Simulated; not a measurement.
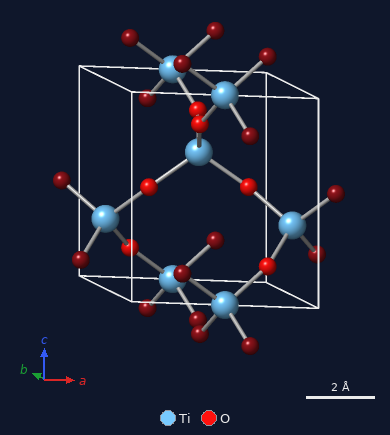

A ball-and-stick rendering, viewed slightly off an axis. Thin lines show the conventional unit cell, with boundary atoms drawn in all their periodic places. Outside the box, the atoms bonded to those within are drawn, in fainter colours.

TiO$_{2}$, space group P6_422 (No. 181), a = 5.711 Å, b = 5.711 Å, c = 6.274 Å, α = 90.00°, β = 90.00°, γ = 120.00°. Origin of the cell: a structure type filled with these elements by a generator (whether the compound takes this form wasn't checked). Earlier steps of the study may have refined or changed the cell and positions. It went into a calculation with the program.

This one geometry was computed with an electronic-structure code (DFT, plane waves, PAW) at four levels of theory: r2SCAN, PBE0, PBE and HSE06. It was relaxed beforehand with r2SCAN.

Which level gives the highest pressure at this volume, and what does that say about its equilibrium volume?

Answer. Highest: PBE (2.2 GPa), which points to the largest equilibrium volume. Lowest, with the smallest volume: PBE0 (-1.4 GPa) and HSE06 (-1.4 GPa). Levels within 0.5 GPa of each other can't be told apart.

How does the band gap change with the level of theory?

Answer. PBE: a gap of 3.46 eV, indirect; r2SCAN: a gap of 3.90 eV, indirect; HSE06: a gap of 5.07 eV, indirect; PBE0: a gap of 5.83 eV, indirect.

Collect the results in a table.

Answer.
| level | cutoff (eV) | k-mesh of the run's cell | gap (eV) | pressure (GPa) |
| --- | --- | --- | --- | --- |
| r2SCAN | 500 | 6×6×4 | 3.90 | 0.0 |
| PBE0 | 420 | 6×6×2 | 5.83 | -1.4 |
| PBE | 420 | 6×6×4 | 3.46 | 2.2 |
| HSE06 | 420 | 6×6×2 | 5.07 | -1.4 |

Gaps are taken on the k-mesh, the band path or extra points of each run.

Wall times with 9 atoms in the input: PBE band structure, 16 s on 2 threads; r2SCAN single point, 16 s on 2 threads; PBE0 single point, 64 s on one NVIDIA H100 GPU, with 2 threads; HSE06 single point, 1.7 min on one NVIDIA H100 GPU, with 2 threads. They ran on 2 threads of AMD EPYC 7R13 (Zen 3), plus one NVIDIA H100 GPU for 2 of the runs. The times give a sense of scale, and aren't a controlled comparison. The hosts were shared, and the program was a development build.
